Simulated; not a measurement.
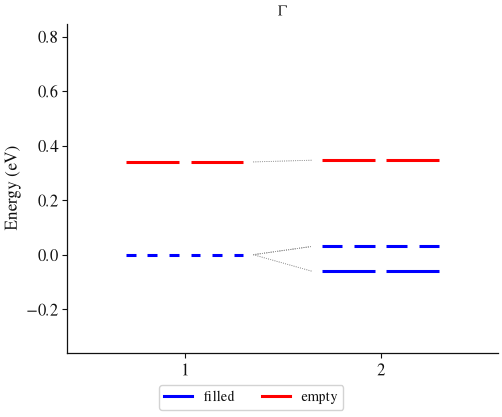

Levels at Γ, each bar one state with spin counted. Zero is the valence top without spin-orbit coupling, and the two sets are aligned on the mean of the six top valence states at Γ.

System: zincblende InP, space group F-43m, 2 atoms in the primitive cell, relaxed with r2SCAN, then under +4 % hydrostatic strain; cubic a = 6.144 Å. Run without spin-orbit coupling: r2SCAN, built-in PAW set, 8×8×8 k mesh, 500 eV cutoff, Fermi-Dirac smearing of 0.02 eV. Run with it: r2SCAN, built-in PAW set, 8×8×8 k mesh, 500 eV cutoff, Fermi-Dirac smearing of 0.02 eV. Neither carries moments.

**Which column includes spin-orbit coupling?**

Column 2: it splits levels that are degenerate in column 1.

**How does spin-orbit coupling split the valence top at Γ?**

The threefold valence top at Γ (six states with spin) splits into a fourfold level on top and a twofold one 0.091 eV below it, the split-off level.

**What happens to the direct gaps?**

The vertical gap goes from 0.34 to 0.32 eV at Γ. A third of the splitting is 0.03 eV, which accounts for the change at Γ: the fourfold level rises by about that much.

**And the smallest gap over all k points computed?**

It narrows from 0.34 eV (valence top at Γ, conduction bottom at Γ) to 0.32 eV.

The PAW data sets were made with another functional. LDA, GGA and most meta-GGA functionals understate gaps.

Of two timed runs behind this (inputs of 2 atoms), the shorter took 2.7 s of wall time and the longer 4.9 s, on 2 threads of AMD EPYC 7R13 (Zen 3), plus one NVIDIA H100 GPU for one of the runs. Among them: r2SCAN single point, 2.7 s on 2 threads. The hosts were shared, so the times are rough. The program was a development build.
